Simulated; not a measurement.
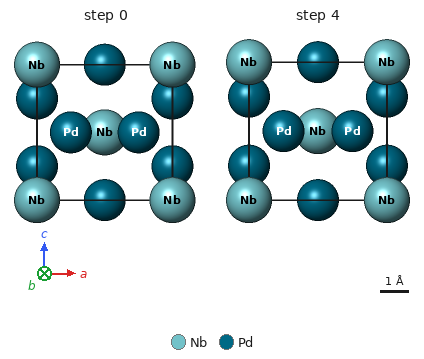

The structure of crystalline NbPd3 (built on the A15_223 type) (coarse preliminary run) before (left) and after (right) a relaxation, at one scale.

Style: spheres-only. Shown: the cell of the calculation, along the b axis.

Case: A15 type (Pm-3n, No. 223).

All numbers below come from DFT PBE, scalar-relativistic, plane waves, PAW.

The input:
```yaml
crystal:
  lattice:
    - [4.952723873, 0.0, 0.0]
    - [0.0, 4.952723873, 0.0]
    - [0.0, 0.0, 4.952723873]
  atoms:
    - { symbol: Nb, position: [0.0, 0.0, 0.0] }
    - { symbol: Nb, position: [0.5, 0.5, 0.5] }
    - { symbol: Pd, position: [0.0, 0.5, 0.25] }
    - { symbol: Pd, position: [0.0, 0.5, 0.75] }
    - { symbol: Pd, position: [0.25, 0.0, 0.5] }
    - { symbol: Pd, position: [0.75, 0.0, 0.5] }
    - { symbol: Pd, position: [0.5, 0.75, 0.0] }
    - { symbol: Pd, position: [0.5, 0.25, 0.0] }
basis:
  ecutwfc: 420
kpoints:
  mp_grid: { grid: [4, 4, 4] }
hamiltonian:
  xc: pbe
scf:
  occupations: { method: gaussian, width: 0.1 }
  lower_state_search: "off"
output:
  forces: true
  stress: true
  eigenvalues: true
relax:
  adjacent_minimum: "off"
  f_tol: 0.04
  max_steps: 70
  cell: { stress_tol: 0.4 }
```

Launched with:
```bash
dft run input.yaml --threads 1 --pin off --max-ram 2560MiB --backend cpu --events-out ev --progress --plain --runs-dir out
```

Q: Describe what moved and what it gained.

A: No atom moves by more than 0.005 Å relative to the cell. The volume changes by +5.6 %, with a = b = c 4.953 → 5.044 Å (+1.8 %). Among the contacts that change: Nb1–Pd3 2.769 → 2.820 Å, Pd3–Pd4 2.476 → 2.522 Å. The space group stays Pm-3n (No. 223). After 2 accepted moves (4 points after the start) the energy has fallen by 0.232 eV per cell of the calculation. All forces vanish by symmetry, so only the cell relaxes. The pressure goes from 11.66 to −0.12 GPa. The line search rejected the trial step at point 1 of the run, counted from 0. The SCF was repeated once at an unchanged geometry on a basis and grid sized afresh for the cell, which shifted the energy by 2.3 meV per cell of the calculation at most.

Time and hardware: the PBE cell relaxation behind this (8 atoms in its input) needed 29 s (wall time) on one thread of Arm Neoverse V2, with a peak memory of 0.42 GiB. The host was shared, and the program was a development build.
